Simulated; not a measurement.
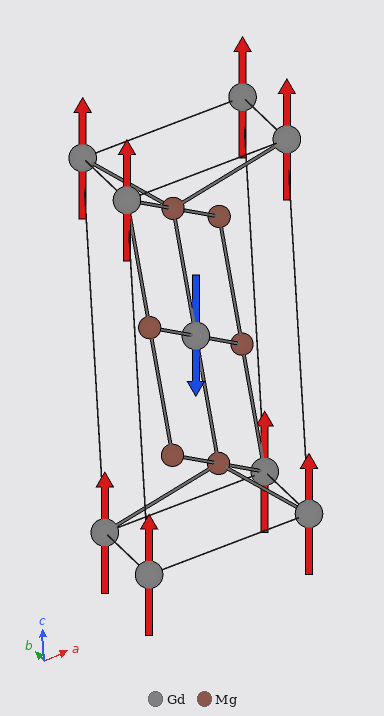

We look at a ball-and-stick model of the crystal slightly off an axis. The cell (the run's own, in a reduced setting) is drawn as a box. Arrows are the site magnetic moments above 0.25 μB; longer means larger, and red and blue are up and down (without spin-orbit coupling the axis itself is arbitrary).

This is the state reached for GdMg₃. Setup: DFT PBE, scalar-relativistic, plane waves, PAW; plane-wave cutoff 420 eV, k-points about 0.18 Å⁻¹ apart, Gaussian smearing of 0.05 eV, collinear spins.

How are the moments ordered?

Answer. Antiferromagnetic (within this cell). Site moments: 1 Gd +7.1 μB and 1 Gd −7.1 μB. The net spin moment of the whole cell is 0.0 μB.

Provenance: a structure type known for this compound. It was relaxed at fixed volume with DFT PBE, scalar-relativistic, plane waves, PAW.

Run time: the PBE fixed-volume relaxation behind this (8 atoms in its input) took 62 s (wall time) on 2 threads of Arm Neoverse V2, with a peak memory of 0.95 GiB. The host was shared with other jobs. The program was a development build.
